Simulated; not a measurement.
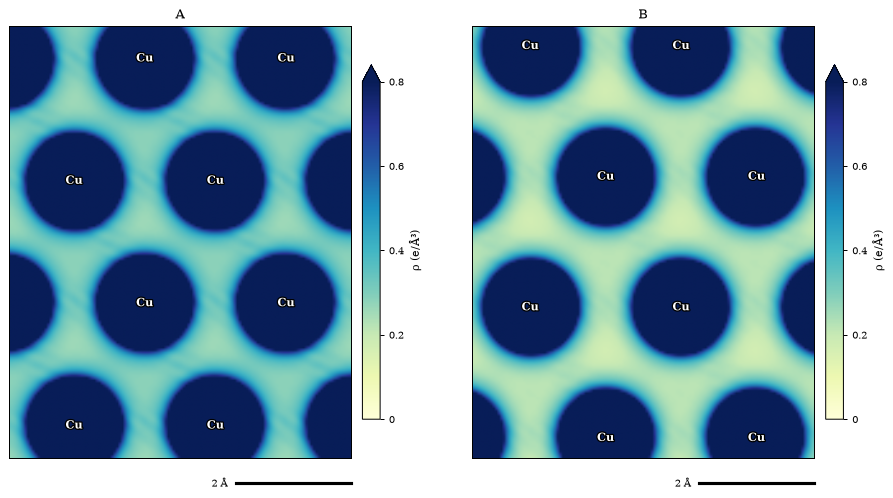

Cu. The valence charge density (pseudo) of two cells that differ in size, on the (001) plane of each (indices in the axes of the calculation cell), at one length scale and on one colour scale; one has 10.5 and the other 12.8 Å³ an atom.

All numbers below come from an electronic-structure code, DFT, r2SCAN, plane waves (500 eV) with PAW, scalar-relativistic.

The density is the valence pseudo-density of a PAW calculation; it isn't the true density close to the nuclei.

**Which is the denser cell? Describe the effect of the change.**

Panel A is the smaller cell, by 18 % in volume. From the larger cell to the smaller, Cu–Cu goes from 2.63 to 2.46 Å, and the density at its midpoint from 0.24 to 0.34 e/Å³; the pressure goes from −14 to 17 GPa.

Cost: of two timed runs behind this (r2SCAN equation of state), the shorter needed 30 s of wall time and the longer 47 s, on one thread of Intel Xeon Platinum 8259CL (Skylake/Cascade Lake). Shared hosts; development build.
